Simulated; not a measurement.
One cell, run at 4 values of the plane-wave cutoff (density cutoff scaled with it).
System: Zr (Im-3m, 1 atom in the cell).
Method: DFT, PBE, all-electron LAPW, scalar-relativistic; 16×16×16 k-mesh, Fermi–Dirac smearing of 0.05 eV.
ΔE is the free energy less its value at the largest setting, 260 eV.
Dashed lines or grey bands mark the tolerance: 1 meV/atom and 0.1 GPa.
The pressure holds the program's Pulay correction for the finite basis; without it, low cutoffs would be much further off.
Values: 90 eV, 120 eV, 150 eV and 260 eV.

How do the results converge (to 1 meV/atom and 0.1 GPa)?

Answer. The free energy is within 1 meV/atom of the largest setting's value from 150 eV on. It is off by +27 meV/atom at 90 eV and +4.3 meV/atom at 120 eV. The pressure is within 0.1 GPa of the largest setting's value from 120 eV on. It is 0.19 GPa at 90 eV and −0.00 GPa at 260 eV. The smaller bases give higher energies, which fall towards the limit as the basis grows.

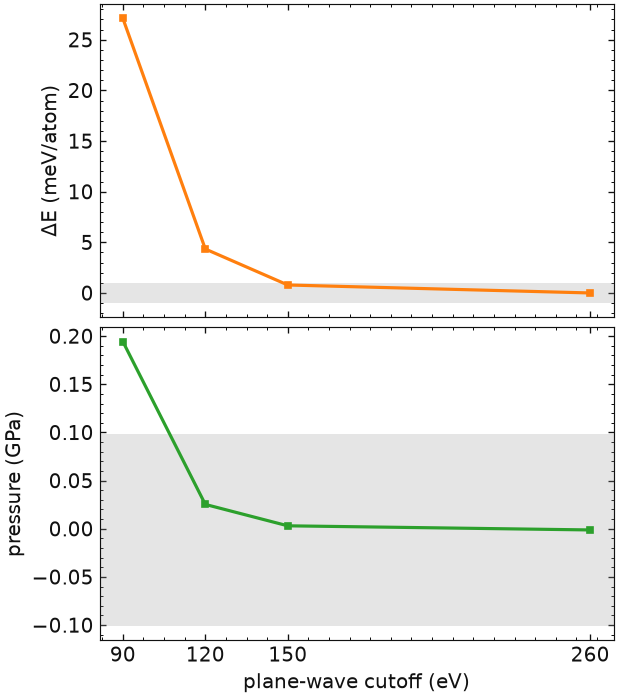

Run times: 4 timed runs behind this took 8.9 to 15 s of wall time each, on one thread of Arm Neoverse V1. Launch command: `dft run input.yaml --threads 1 --pin off --max-ram 2048MiB --backend cpu --events-out ev --progress --plain --runs-dir out`. The hosts were shared, so the times are rough. The program was a development build.
